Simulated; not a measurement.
**Energy of Mg$_{3}$GeN along an even scaling of the cell**

System: Mg$_{3}$GeN (5 atoms in the cell).
Method: DFT PBE, scalar-relativistic, plane waves, PAW, no spin polarisation.

The 6 runs differ only in the geometry, by an even scaling of the cell at fixed fractional positions. The structure was made by a generator, so it may or may not be a known phase.

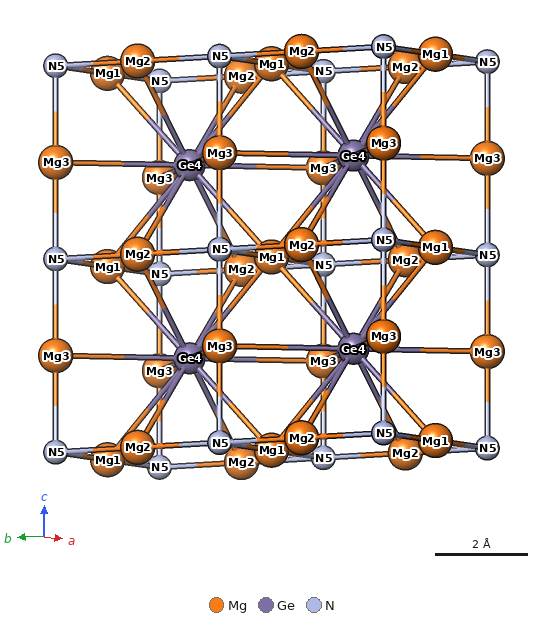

Figure 1. The structure of run 4 (ball-and-stick view of the cell of the calculation, repeated 1 × 2 × 2, seen at an oblique angle; atoms are numbered from 1 in the order of the input). An atom can appear more than once, as a periodic image.

### Input of run 4
```yaml
crystal:
  lattice:
    - [4.2332194, 0.0, 0.0]
    - [0.0, 4.2332194, 0.0]
    - [0.0, 0.0, 4.2332194]
  atoms:
    - { symbol: Mg, position: [0.5, 0.0, 0.0] }
    - { symbol: Mg, position: [0.0, 0.5, 0.0] }
    - { symbol: Mg, position: [0.0, 0.0, 0.5] }
    - { symbol: Ge, position: [0.5, 0.5, 0.5] }
    - { symbol: "N", position: [0.0, 0.0, 0.0] }
basis:
  ecutwfc: 420
kpoints:
  mp_grid: { grid: [10, 10, 10] }
hamiltonian:
  xc: pbe
scf:
  occupations: { method: gaussian, width: 0.1 }
output:
  forces: true
  stress: true
  eigenvalues: true
```

Command:
```bash
dft run input.yaml --threads 1 --pin off --max-ram 3072MiB --backend cpu --events-out ev --progress --plain --runs-dir out
```

Run 5 differs from it as follows:
```diff
-    - [4.2332194, 0.0, 0.0]
-    - [0.0, 4.2332194, 0.0]
-    - [0.0, 0.0, 4.2332194]
+    - [4.318762031, 0.0, 0.0]
+    - [0.0, 4.318762031, 0.0]
+    - [0.0, 0.0, 4.318762031]
```

### Results, with one run withheld

| run | volume per atom (Å³) | free energy per atom, from the lowest run given (meV) | pressure (GPa) |
| --- | --- | --- | --- |
| 1 | 13.764 | 64.83 | 13.02 |
| 2 | 14.234 | 32.78 | 8.97 |
| 3 | 14.703 | 11.70 | 5.51 |
| 4 | 15.172 | 0.00 | 2.55 |
| 5 | 16.110 | ? | ? |
| 6 | 16.580 | 8.78 | −4.04 |

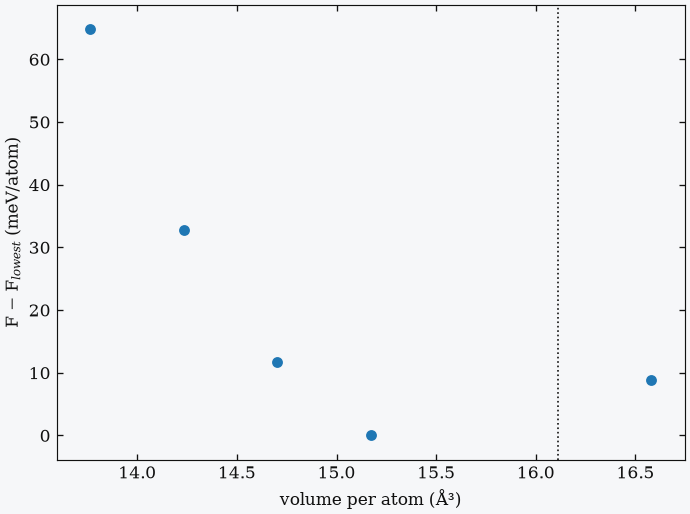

Figure 2. Free energy per atom of the runs given; the dotted line marks run 5.

Fit the runs given and predict run 5.

A cubic polynomial in V^(−2/3) (the Birch–Murnaghan form), fitted to the 5 runs given, misses them by at most 0.01 meV per atom. With x = V^(−2/3) − 0.16559 Å⁻², it reads F = 7.3675 + 3862.2 x + 3.3761e+05 x² − 156.69 x³ (meV per atom). At run 5 it gives −0.44 meV per atom, and the run itself gives −0.40. The slope of the fit gives a pressure −dF/dV of −2.17 GPa there, and the run prints −2.17 GPa. The fit has its minimum at 15.644 Å³ per atom, where V d²F/dV² gives 78.6 GPa: the bulk modulus at this level, since symmetry fixes the shape and the positions.

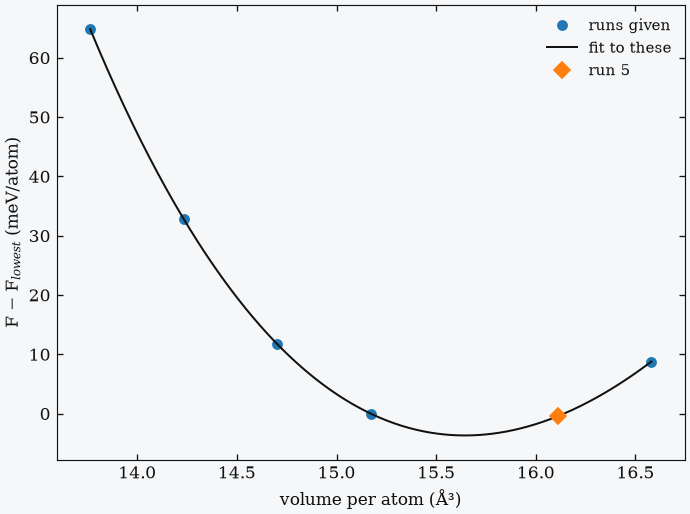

Figure 3. The fit and the withheld run.

### Output, shortened to warnings, some set-up lines, iterations and results (run 5)
```
Basis set: ecut = 420 eV, 1575 PW (Γ), exchange–correlation on 60×60×60 points (8 copies of the dense FFT grid, shifted against one another)
Symmetry: 48 space group operations
k-points: 56 of 1000
Initial density: superposition of atomic densities (neutral atoms: chi_scale 0, normalization atom), corrected by the library's trained network
[...]
SCF iter   1: F=—  HF=-10452.485717 eV  |F-HF|=—  |Δ(HF+E_count)|=         —  Δρ=1.04e-3  dr2=1.16e-3  ethr=1.77e-3  ⟨swp⟩=5.8  Hψ=7097  notcnv=0
SCF iter   2: F=—  HF=-10452.485077 eV  |F-HF|=—  |Δ(HF+E_count)|=   6.40e-4  Δρ=7.11e-4  dr2=5.95e-4  ethr=2.37e-6  ⟨swp⟩=2.1  Hψ=3036  notcnv=0
SCF iter   3: F=—  HF=-10452.485076 eV  |F-HF|=—  |Δ(HF+E_count)|=   3.03e-7  Δρ=2.67e-4  dr2=6.30e-5  ethr=1.21e-6  ⟨swp⟩=2.7  Hψ=2556  notcnv=0
SCF iter   4: F=—  HF=-10452.484756 eV  |F-HF|=—  |Δ(HF+E_count)|=   3.21e-4  Δρ=1.13e-4  dr2=5.17e-6  ethr=1.29e-7  ⟨swp⟩=2.4  Hψ=2637  notcnv=0
SCF iter   5: F=—  HF=-10452.484752 eV  |F-HF|=—  |Δ(HF+E_count)|=   3.26e-6  Δρ=4.56e-5  dr2=1.09e-6  ethr=1.05e-8  ⟨swp⟩=2.0  Hψ=2991  notcnv=0
SCF iter   6: F=—  HF=-10452.484752 eV  |F-HF|=—  |Δ(HF+E_count)|=   2.49e-7  Δρ=1.55e-5  dr2=9.67e-8  ethr=2.04e-10  ⟨swp⟩=6.2  Hψ=7653  notcnv=0
SCF iter   7: F=-10452.484752 eV  HF=-10452.484752 eV  |F-HF|=4.48e-8  |Δ(HF+E_count)|=   5.30e-8  Δρ=7.96e-6  dr2=5.27e-8  ethr=1.97e-10  ⟨swp⟩=4.0  Hψ=5072  notcnv=0
SCF 1 converged in 7 iterations: F = -10452.484752 eV  dr2 = 5.27e-8
SCF converged after 7 iterations
Free energy (F): -10452.484752 eV
Harris-Foulkes:  -10452.484752 eV  (|F-HF|=4.48e-8)
Internal energy: -10452.465269 eV  (E = F + TS)
E sigma→0 (E₀):  -10452.475010 eV
Entropy (-TS):   -0.019483 eV (-3.897 meV/atom)
Fermi energy:    7.994379 eV
--- Per-component energies (eV) ---
  E_band       = -1128.225097
  E_kinetic    = 469.350701
  E_local      = -6973.322941  (includes V_loc(G=0)·N_el)
  E_nonlocal   = 747.853538
  E_hartree    = 2647.628547
  E_xc         = -223.894735
  E_vxc        = -254.887422  (∫ρ·V_xc dr)
  E_paw        = -3022.151279  (= ΣΔE_a)
  E_vpaw       = -412.476590  (= ΣTr[D̂ρ^β])
  E_aug_tail   = 0.000567  (compensation charges beyond the density's cutoff)
  E_ewald      = -4097.929667
  E_smearing   = -0.019483  (= −TS)
  E_closure    = -0.000000  (closes the sum)
  Σ components = -10452.484752   (vs F -10452.484752, Δ=0.00e0)
--- Forces (eV/Å), atoms counted from 1 ---
  atom   1  Mg     0.00000000    -0.00000000     0.00000000
  atom   2  Mg     0.00000000     0.00000000    -0.00000000
  atom   3  Mg     0.00000000     0.00000000     0.00000000
  atom   4  Ge     0.00000000    -0.00000000    -0.00000000
  atom   5  N     -0.00000000     0.00000000     0.00000000
  max |Σ_I F_I| component: 6.93e-29 eV/Å
--- Stress (GPa, compression-positive) ---
       -2.172704       0.000000       0.000000
        0.000000      -2.172704       0.000000
        0.000000       0.000000      -2.172704
  P = ⅓ Tr σ = -2.1727 GPa (-21.727 kbar)
```

Notes: The cell holds an odd number of electrons but the run has no spin polarisation.

Timing: 6 timed runs behind this (PBE single point; inputs of 5 atoms) took 5.9 to 8.1 s of wall time each (median 7 s), on one thread of Intel Xeon Platinum 8259CL (Skylake/Cascade Lake). The hosts were shared with other jobs. The program was a development build.
